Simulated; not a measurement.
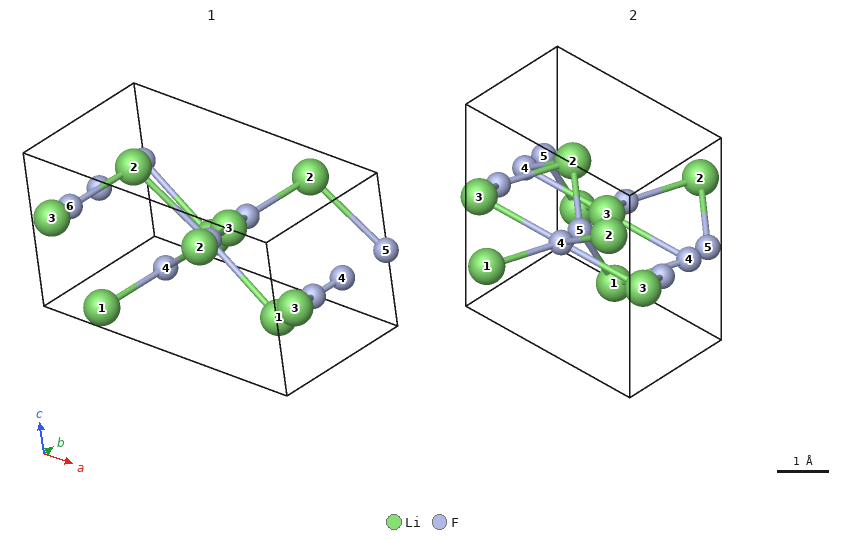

Two geometries of crystalline LiF (a generated structure, set up in C2) (coarse preliminary run), drawn at one scale. One is the start of a relaxation, the other its converged end. Style: ball-and-stick. Shown: the conventional cell (2 times the calculation's cell), slightly off an axis. Lengths and directions refer to the drawn axes.

Computed with DFT PBE, scalar-relativistic, plane waves, PAW. (plane-wave cutoff 420 eV; k-point mesh 6 × 6 × 6; occupations gaussian; smearing width 0.1 eV; no spin polarisation; cell and atoms relaxed; force threshold 0.04 eV/Å; at most 70 steps)

Which one is relaxed?

Structure 1 is the relaxed one. The energy falls by 10.284 eV per cell of the calculation in 25 accepted moves (30 points after the start). Largest force component: 8 eV/Å at the start, 0.0077 eV/Å at the end. The pressure goes from 37.59 to 0.09 GPa. The line search rejected the trial step at point 14 of the run, counted from 0. At 4 points the geometry stayed and the basis and grid were re-selected for the new cell (energy shift of 0.412 eV per cell of the calculation at most each time). F5 moves most relative to the cell: 1.41 Å along +b. By element the largest moves are F 1.41 Å, Li 0.98 Å. The volume changes by +29.4 %, with a 3.713 → 5.149 Å (+38.7 %), b 8.667 → 10.488 Å (+21.0 %), c 4.003 → 3.053 Å (−23.7 %), β 117.6° → 116.4°. Near-neighbour distances that change, for instance: Li1–Li2 2.546 → 4.110 Å, Li1–F5 3.102 → 1.910 Å, Li1–Li3 1.794 → 2.968 Å, Li3–F4 1.857 → 2.679 Å. New near contacts form: Li1–F5 (3.10 → 1.91 Å), Li2–F5 (3.10 → 1.91 Å), Li3–F5 (2.53 → 1.85 Å). Near contacts open: Li3–F4 (1.86 → 2.68 Å). Among the angles between lasting bonds that change: Li1–F5–Li2 90.4° → 164.0°, F5–Li1–F6 62.3° → 104.2°, F4–Li1–F5 121.9° → 91.8°. The space group stays C2 (No. 5).

Time and hardware: the PBE cell relaxation behind this (6 atoms in its input) took 4.3 min (wall time) on one thread of Arm Neoverse V2, with a peak memory of 0.41 GiB. The command was `dft run input.yaml --threads 1 --pin off --max-ram 2560MiB --backend cpu --events-out ev --progress --plain --runs-dir out`. The host was shared with other jobs. The program was a development build.
